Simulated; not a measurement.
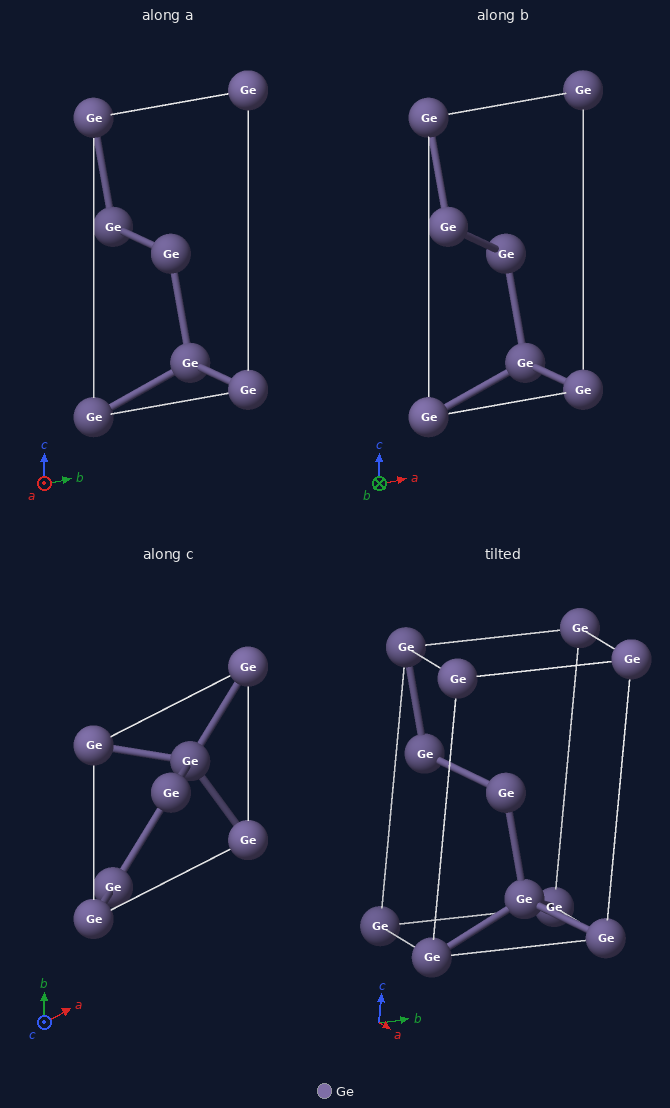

Crystal structure, ball-and-stick style, seen along the a axis, along the b axis, along the c axis and slightly off an axis. The frame is the unit cell; atoms at its boundary are shown with their periodic copies.

Lattice parameters: a = 4.0828 Å, b = 4.0818 Å, c = 7.0457 Å, α = 73.166°, β = 73.164°, γ = 59.989°.

Question: Record the structure as a CIF in P1 with every atom of the cell.

Answer:
```cif
data_structure
_symmetry_space_group_name_H-M 'P 1'
_symmetry_Int_Tables_number 1
_cell_length_a 4.0828
_cell_length_b 4.0818
_cell_length_c 7.0457
_cell_angle_alpha 73.166
_cell_angle_beta 73.164
_cell_angle_gamma 59.989
_cell_volume 95.82
loop_
_atom_site_label
_atom_site_type_symbol
_atom_site_fract_x
_atom_site_fract_y
_atom_site_fract_z
_atom_site_occupancy
Ge1 Ge 0.0000 0.0000 0.0000 1
Ge2 Ge 0.5005 0.5001 0.5000 1
Ge3 Ge 0.1257 0.1254 0.6243 1
Ge4 Ge 0.6252 0.6253 0.1243 1
```

The structure was taken from a structure based on an entry of the Crystallography Open Database. It is drawn as it came out of a relaxation with the program, DFT PBE, scalar-relativistic, plane waves, PAW.

Run time: the PBE cell relaxation behind this (4 atoms in its input) took 2.7 min of wall time on one thread of Intel Xeon Platinum 8259CL (Skylake/Cascade Lake), with a peak memory of 0.57 GiB. The host was shared with other jobs. The program was a development build.
